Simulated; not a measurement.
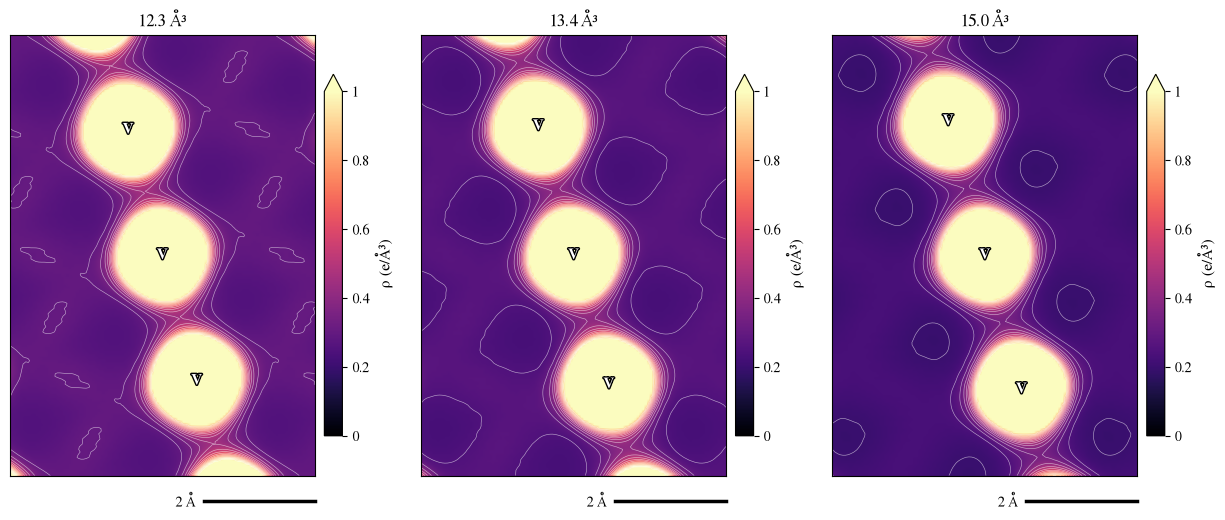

V. The valence electron density of cells scaled evenly to different volumes (given per atom above each panel), on the (11̄0) plane of each (indices in the axes of the cell below), at one length scale and on one colour scale.

A generated structure, not necessarily the stable one; the program warned that a starting moment wasn't kept; spin-polarised, but the moments vanished.

The calculation used DFT, r2SCAN, plane waves (500 eV) with PAW, scalar-relativistic.

The largest cell:

```xyz
2
Lattice="-1.8344 1.8319 1.2537 1.8319 -1.8344 1.2537 3.2731 3.2731 -1.2583" Properties=species:S:1:pos:R:3 pbc="T T T"
V     1.8316   -1.8341    1.2537
V     0.7190    2.5516    0.6245
```

| volume (Å³/atom) | V–V contact in the plane (Å) | ρ at its midpoint (e/Å³) | 
| --- | --- | --- |
| 12.35 | 2.348 | 0.449 | 
| 13.43 | 2.414 | 0.403 | 
| 13.96 | 2.446 | ? | 
| 15.04 | 2.507 | 0.351 | 

**What values belong in the row with question marks?**

Over the known rows ln ρ falls by 1.54 per Å of V–V distance (a least-squares line), which gives 0.385 e/Å³ at 2.446 Å; the calculation gives 0.384 e/Å³.

Timing: 4 timed runs behind this (inputs of 2 atoms) needed 56 s to 2.3 min of wall time each, on 2 threads of Intel Xeon Platinum 8488C (Sapphire Rapids). Launch command: `dft run input.yaml --threads 2 --pin off --max-ram 6144MiB --backend cpu --events-out ev --progress --plain --runs-dir out`. The hosts were shared with other jobs. The program was a development build.
